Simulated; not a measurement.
System: Mo$_{2}$WS$_{6}$, space group P-6m2 (No. 187), 9 atoms in the cell.

```
Mo W S
1.0
     3.18604    0.00000    0.00000
    -1.59302    2.75919    0.00000
     0.00000    0.00000   23.34251
Mo W S
2 1 6
Direct
  0.00000 0.00000 0.66634
  0.00000 0.00000 0.33366
  0.00000 0.00000 0.00000
  0.33333 0.66667 0.73326
  0.33333 0.66667 0.06733
  0.33333 0.66667 0.40059
  0.33333 0.66667 0.93267
  0.33333 0.66667 0.26674
  0.33333 0.66667 0.59941
```

Level of theory: DFT PBE, scalar-relativistic, plane waves, PAW, no spin polarisation, 12×12×2 k mesh, 420 eV cutoff, Gaussian smearing of 0.02 eV.

Predict the main features of the band structure and density of states. The path is Γ–M–K–Γ–A–L–H–A|L–M|H–K.

A semiconductor. The gap along this path is 1.40 eV, from the valence-band top at A to the conduction-band bottom at K; the smallest direct gap, at K, is only slightly larger at 1.43 eV. The top valence level at A is a single band, not degenerate (spin aside). The top valence band spans 1.2 eV and the lowest conduction band 1.1 eV. The direct gaps are 1.43 eV at K, 2.50 eV at A and 2.83 eV at L.

The structure is an invented one, so it need not be a known or stable phase. Spin-orbit coupling is left out, which matters for W.

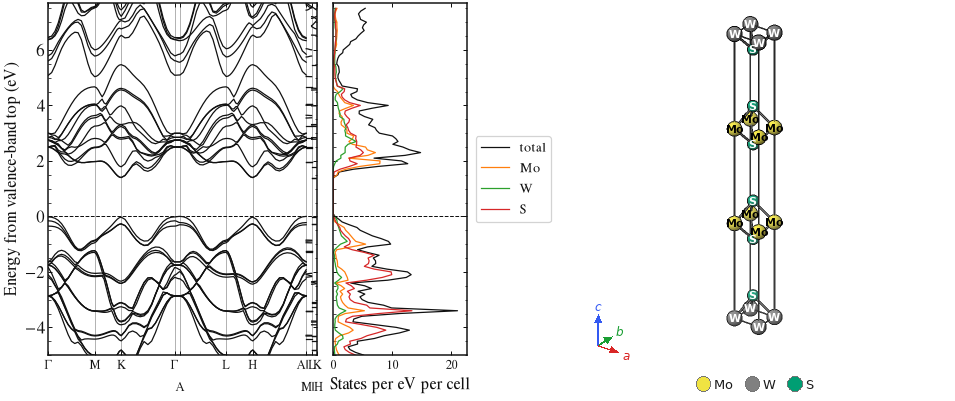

Band structure and density of states, beside the structure. Energies are counted from the top of the valence band. The partial curves are projected on Löwdin-orthogonalised atomic shells.

The PBE single point behind this (9 atoms in its input) needed 2.2 min of wall time on 4 threads of Arm Neoverse N1, with a peak memory of 1.3 GiB. Command: `dft run input.yaml --threads 4 --pin off --max-ram 8192MiB --backend cpu --events-out ev --progress --plain --runs-dir out`. The host was shared, so the time is rough. The program was a development build.
